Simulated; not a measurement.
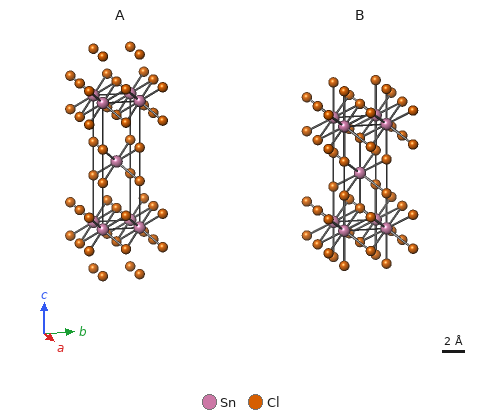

Two geometries of a crystal of SnCl₂ (built on the CrSi2-139 type type), drawn at one scale. One is the start of a relaxation, the other its converged end. A ball-and-stick model of the conventional cell (2 times the calculation's cell), seen slightly off an axis. Lengths and directions refer to the drawn axes.

All numbers below come from DFT, PBEsol, plane waves, PAW. (plane-wave cutoff 420 eV; k-point mesh 8 × 8 × 8; occupations fermi dirac; smearing width 0.03 eV; no spin polarisation; cell and atoms relaxed; force threshold 0.01 eV/Å; at most 120 steps)

Question: Which one is relaxed?

Answer: Structure A is the relaxed one. The largest moves relative to the cell, 0.37 Å, are those of Cl atoms. Sn stays in place. The volume changes by −8.1 %, with a = b 4.083 → 3.553 Å (−13.0 %), c 9.982 → 12.113 Å (+21.3 %). Some distances before and after: Cl–Sn 3.368 → 4.457 Å, Cl–Sn 3.312 → 2.979 Å. The space group stays I4/mmm (No. 139). After 12 accepted moves (15 points after the start) the energy has fallen by 209 meV per atom. The largest force component goes from 0.59 to 0.00011 eV/Å. The pressure goes from −7.19 to 0.00 GPa. The line search rejected the trial step at point 9 of the run, counted from 0. The SCF was repeated twice at an unchanged geometry on a basis and grid sized afresh for the cell, which shifted the energy by 1.0 meV per atom at most.

Cost: the PBEsol relaxation behind this (3 atoms in its input) took 32 s of wall time on 2 threads of Arm Neoverse V2, with a peak memory of 0.44 GiB. Launch command: `dft run input.yaml --threads 2 --pin off --max-ram 2211MiB --backend cpu --events-out ev --progress --plain --runs-dir out`. The host was shared, and the program was a development build.
